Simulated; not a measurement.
**BeTe: band-structure calculation (part 2 of 2)**

The same run, continued: BeTe (2 atoms in the cell); DFT, HSE06, plane waves, PAW, no spin polarisation; cutoff 420 eV, 6×6×6 k-mesh, fixed occupations. The structure was built on a prototype by a generator. The geometry comes from this level: r2SCAN (a point of a series of strains). It belongs to a series of runs on one base structure; here: hydrostatic strain -4.0%.

Geometry of the input (Å; fractional positions):
```
0.0000  2.7155  2.7155
2.7155  0.0000  2.7155
2.7155  2.7155  0.0000
Be 0.0000  0.0000  0.0000
Te 0.2500  0.2500  0.2500
```

## Output, continued
```
--- Stress (GPa, compression-positive) ---
        8.166303      -0.000000      -0.000000
       -0.000000       8.166303       0.000000
       -0.000000       0.000000       8.166303
  P = ⅓ Tr σ = 8.1663 GPa (81.663 kbar)
--- Band table (eV; the first three rows and the last of 16) ---
  k-point 0: bands = ["-30.2987", "-30.2987", "-30.2987", "-30.2750", "-30.2750", "-5.8085", "8.5256", "8.5256", "8.5256", "12.8813", "12.8813", "12.8813", "14.1963"]
  k-point 1: bands = ["-30.2978", "-30.2973", "-30.2973", "-30.2748", "-30.2748", "-5.4708", "6.1490", "8.0431", "8.0431", "13.0464", "13.5497", "13.5497", "16.0765"]
  k-point 2: bands = ["-30.2958", "-30.2947", "-30.2947", "-30.2739", "-30.2739", "-4.5968", "3.0546", "7.3592", "7.3592", "12.8431", "14.0251", "14.0251", "17.4589"]
  k-point 15: bands = ["-30.2976", "-30.2902", "-30.2867", "-30.2770", "-30.2715", "-3.2266", "2.6312", "4.2554", "4.6185", "12.9636", "13.5850", "17.3688", "17.7176"]
```

## File bands.tsv
```
# k_distance	band_0	band_1	band_2	band_3	band_4	band_5	band_6	band_7	band_8	band_9	band_10	band_11	band_12
# fermi_ev = 8.525623
# lock_threshold_ev = 1e-6
# [0, 0, 0] at k_distance = 0.000000
# [-0.5, -0.5, 0] at k_distance = 1.156920
# [-0.375, -0.375, 0.25] at k_distance = 1.565954
# [-0.375, 0, 0.375] at k_distance = 2.274420
# [0, 0, 0.5] at k_distance = 2.982886
# [-0.5, -0.25, 0.25] at k_distance = 3.800952
# [0, 0.5, 0.5] at k_distance = 5.094428
# levels_relative_to = fermi_ev
# free_energy_ev = -7078.074181
# largest_residual_norms_ev = 4.508e-4 3.323e-4 4.533e-4 4.773e-4 1.239e-4 2.917e-4 4.856e-4 4.562e-4 4.965e-4 6.910e-4 8.595e-4 1.350e-3 1.729e-3
0.000000	-38.824340	-38.824340	-38.824340	-38.800610	-38.800610	-14.334120	0.000000	0.000000	0.000000	4.355699	4.355699	4.355699	5.670673
1.156920	-38.826798	-38.812311	-38.812311	-38.804170	-38.795731	-11.795079	-6.327203	-3.346511	-3.346511	2.357319	3.190223	11.860365	11.860365
1.565954	-38.823333	-38.814741	-38.814017	-38.802267	-38.797364	-11.821446	-5.863650	-4.906221	-2.828042	3.233082	6.249109	9.511575	10.016743
2.274420	-38.823333	-38.814741	-38.814017	-38.802267	-38.797364	-11.821446	-5.863650	-4.906221	-2.828042	3.233082	6.249109	9.511575	10.016743
2.982886	-38.820479	-38.819374	-38.819374	-38.798847	-38.798847	-12.487033	-6.907072	-1.434133	-1.434133	4.227945	5.410030	5.410030	8.737964
3.800952	-38.820273	-38.818792	-38.812351	-38.801968	-38.797771	-11.737554	-5.621695	-4.680502	-4.064306	6.142152	6.373014	6.873142	7.665935
5.094428	-38.826798	-38.812311	-38.812311	-38.804170	-38.795731	-11.795079	-6.327203	-3.346511	-3.346511	2.357319	3.190223	11.860365	11.860365
```

## File rho_z.tsv
```
# z_ang	rho[e/angstrom^3]
# format = dft-planar-average/11
# lattice	0.000000000	2.715478680	2.715478680
# lattice	2.715478680	0.000000000	2.715478680
# lattice	2.715478680	2.715478680	0.000000000
# sites	2
# site	4	0.000000000	0.000000000	0.000000000
# site	52	1.357739340	1.357739340	1.357739340
0.000000	2.877703e-1
0.142232	3.703519e-1
0.284464	5.026804e-1
0.426696	6.867816e-1
0.568928	8.975954e-1
0.711161	1.089351e0
0.853393	1.211515e0
0.995625	1.227865e0
1.137857	1.131204e0
1.280089	9.468048e-1
1.422321	7.227848e-1
1.564553	5.118591e-1
1.706785	3.519967e-1
1.849017	2.534784e-1
1.991249	2.002213e-1
2.133482	1.681293e-1
2.275714	1.442225e-1
2.417946	1.266233e-1
2.560178	1.150111e-1
2.702410	1.088757e-1
2.844642	1.083061e-1
2.986874	1.131566e-1
3.129106	1.237476e-1
3.271338	1.405066e-1
3.413570	1.640855e-1
3.555803	1.956126e-1
3.698035	2.352255e-1
```

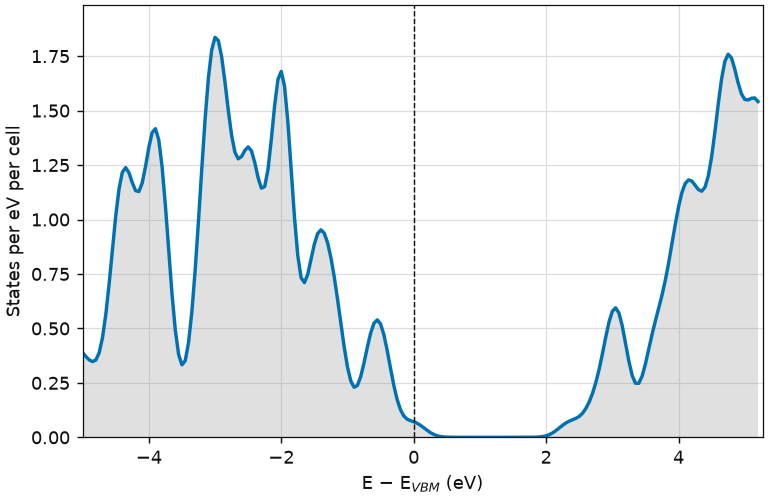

Figure 1. Density of states (the curve is built from the levels of the k mesh with Gaussians 0.4 eV wide, which also blur the band edges), with energies from the valence-band top. There is a gap of 2.36 eV on the k-point mesh. Small ripples come from the finite k-point mesh.

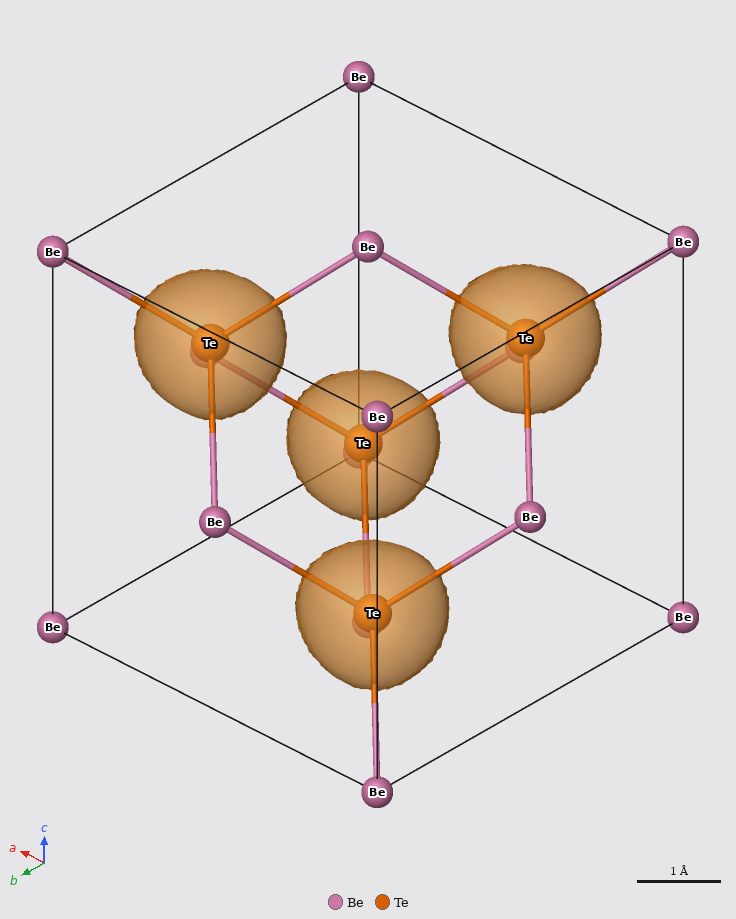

Figure 2. Isosurface of the valence charge density (pseudo) at 0.8 e/Å³ (orange), seen at an oblique angle. Sticks mark near contacts. The outline is the cell set on symmetry axes. At this value the density breaks into separate islands; it holds about 60 % of the electrons treated as valence. It is pinched off along the Be–Te (2.35 Å) contacts. On the grid the lowest density along these lines, outside the cores, is 0.38 e/Å³ (Be–Te, 2.35 Å). The plotted fields are those of the smooth pseudo-waves, so they aren't physical inside the PAW spheres.

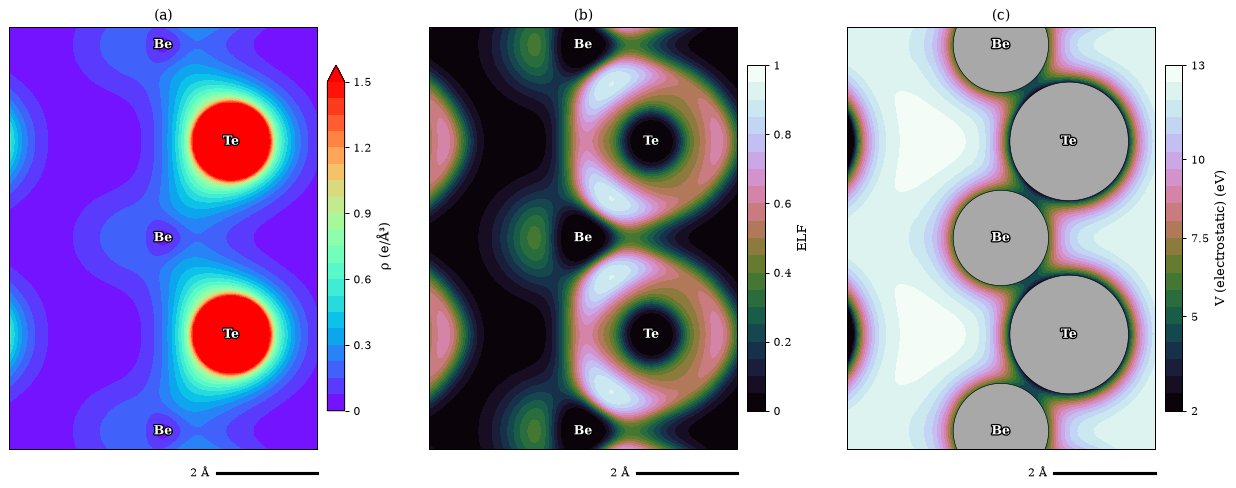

Figure 3. (a) valence charge density (pseudo); (b) electron localisation function; (c) electrostatic potential energy of an electron on the (101) plane of the conventional cell. Grey discs, where drawn, cover atomic cores. Atoms in the plane: Be and Te. Be–Te (2.35 Å): ρ is about 0.58 e/Å³ halfway; the ELF peaks at about 0.90 between the atoms (a shared electron pair). Away from the nuclei the density in this plane falls to 0.02 e/Å³ at its lowest. Outside the cores the potential energy rises away from the atoms and is highest about 2.3 Å from the nearest atoms; outside the discs it spans about 11 eV, and its zero is arbitrary.

## Key numbers

```csv
quantity,value
outcome,converged
space group (tolerance 0.01 Å),F-43m (216)
electrons treated,18
free energy,−7078.0742 eV
Fermi energy,8.526 eV
gap on the k-point mesh,2.36 eV
pressure,8.17 GPa
largest force (length of the vector),under 0.001 eV/Å
hardware,"1 × NVIDIA H100 80GB HBM3, 2 threads of AMD EPYC (Zen 3), 1656 GiB of memory available, shared host"
wall time,29 s (CPU time 35 s)
peak memory,2 GiB
```

## Notes

Warnings of the run: the exchange loop's threshold is looser than advised for the stress; the SCF threshold is looser than advised for the printed stress. Spin-orbit coupling is left out, which matters for Te. The cell is under a pressure of 8.2 GPa at this level, so it is not at its volume of zero pressure.
